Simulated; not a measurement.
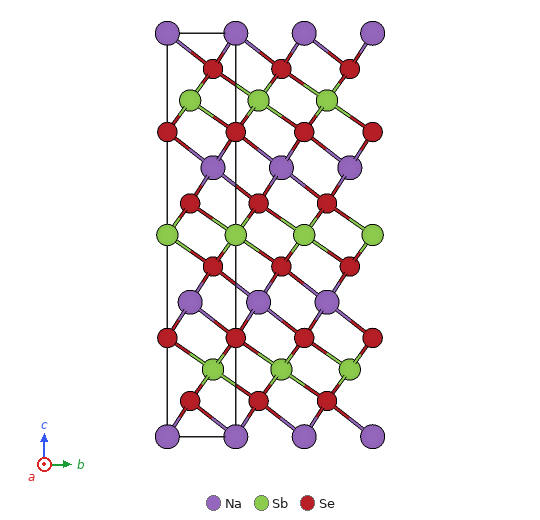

Projection along an edge of the hexagonal mesh, stacking direction c upwards. Every atom sits on one of the three columns of the mesh; call them A, B, C in the order in which they first turn up. The sequence starts with the first layer at or above the cell's origin.

System NaSbSe₂; source of the atomic positions: the end point of a relaxation with DFT, r2SCAN, plane waves, PAW; the starting structure was generated, so it need not be a known form of this composition.

**Give the sequence of layers in one repeat, with element and column.**

Na(A) – Se(B) – Sb(C) – Se(A) – Na(B) – Se(C) – Sb(A) – Se(B) – Na(C) – Se(A) – Sb(B) – Se(C) (twelve layers in 21.06 Å).

**How are the Se layers alone stacked?**

Se layers alone: BACBAC, the cubic close-packed type.

**Which positions between or in the Se layers do the other atoms fill?**

Sb: three octahedral sites; Na: three octahedral sites (per hexagonal cell).

**What short polytype symbol fits?**

Polytype symbol O3, Delmas's symbol (site of Na and number of slabs in the repeat).

Heights of the layers:

```tsv
layer	atoms (column)	height (Å)	to next (Å)
1	Na(A)	0.00	1.86
2	Se(B)	1.86	1.65
3	Sb(C)	3.51	1.65
4	Se(A)	5.16	1.86
5	Na(B)	7.02	1.86
6	Se(C)	8.88	1.65
7	Sb(A)	10.53	1.65
8	Se(B)	12.18	1.86
9	Na(C)	14.04	1.86
10	Se(A)	15.90	1.65
11	Sb(B)	17.55	1.65
12	Se(C)	19.20	1.86
```

Time and hardware: the r2SCAN relaxation behind this (4 atoms in its input) took 29 s on 2 threads (processor not recorded). The program was a development build.
